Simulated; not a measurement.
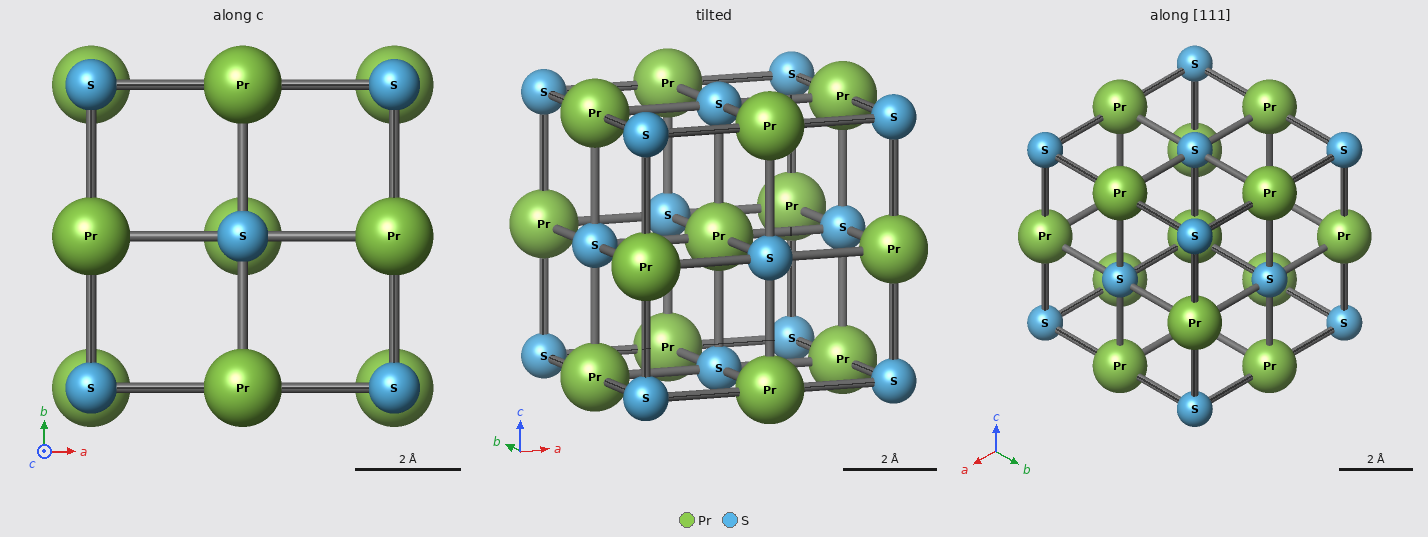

Ball-and-stick drawing of the structure, looking along the c axis, slightly off an axis and along [111]. The lines enclose the conventional unit cell; boundary atoms appear with their images.

Sticks mark Pr–S up to 3.65 Å (cut-off distances).

### What ratio of elements does the structure have?

PrS. The cell holds 4 Pr, 4 S, counting shared atoms by their share.

### To which structure type does it belong?

Rock salt (NaCl type).

### Give the coordination environment of Pr.

Six S in an octahedral arrangement at about 2.9 Å.

### What kind of network do the bonds form?

The bonds build a three-dimensional framework.

The model was built from a structure type known for this compound. Earlier steps of the study may have refined or changed the cell and positions. The program was used for an electronic-structure calculation on it.

At this level of theory the cell isn't at rest (stretched, at -4 GPa), so its distances can differ from those at equilibrium, the more so the softer the solid.

Timing: the PBE+U single point behind this (2 atoms in its input) took 2.7 s of wall time on 2 threads of Arm Neoverse V2, with a peak memory of 0.34 GiB. The host was shared, so the time is rough. The program was a development build.
